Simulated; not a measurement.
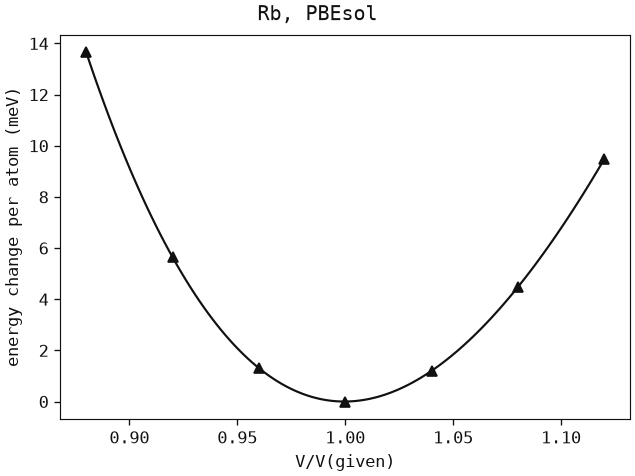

The figure shows the energy change per atom against V/V(given) for Rb, space group P6/mmm (No. 191).

Starting cell:
```
CELL_PARAMETERS angstrom
7.96662 0.00000 0.00000
-3.98331 6.89929 0.00000
0.00000 0.00000 4.74750
ATOMIC_POSITIONS crystal
Rb 0.00000 0.00000 0.00000
Rb 0.33333 0.66667 0.50000
Rb 0.66667 0.33333 0.50000
```

Computed with an electronic-structure code: plane-wave DFT, scalar-relativistic PAW made under PBE with cores redone for the functional, no dispersion; the given relaxed cell is scaled uniformly, energy at zero smearing counts from the unscaled cell, pressure at the given Fermi-Dirac smearing is positive in compression. Level: PBEsol, no spin polarisation.

```json
{"setting": "wave cutoff", "value": "420 eV"}
{"setting": "smearing width", "value": "0.1 eV"}
{"setting": "k mesh", "value": "5×5×8"}
```

V(given) is 86.98 Å³/atom.

From this curve and the settings, what does the calculation give for the pressure at the same points?

The pressure falls from 0.47 GPa at V/V(given) 0.88 to −0.26 GPa at 1.12, and changes sign near 1.00.

```json
{"V/V(given)": "0.88", "pressure (GPa)": "0.47"}
{"V/V(given)": "0.92", "pressure (GPa)": "0.28"}
{"V/V(given)": "0.96", "pressure (GPa)": "0.13"}
{"V/V(given)": "1.00", "pressure (GPa)": "0.01"}
{"V/V(given)": "1.04", "pressure (GPa)": "-0.10"}
{"V/V(given)": "1.08", "pressure (GPa)": "-0.18"}
{"V/V(given)": "1.12", "pressure (GPa)": "-0.26"}
```

Cost: 7 timed runs behind this (PBEsol equation of state; inputs of 3 atoms) needed 2.4 to 4.6 s of wall time each (median 3.1 s), on 2 threads of Intel Xeon Platinum 8259CL (Skylake/Cascade Lake). The hosts were shared with other jobs. The program was a development build.
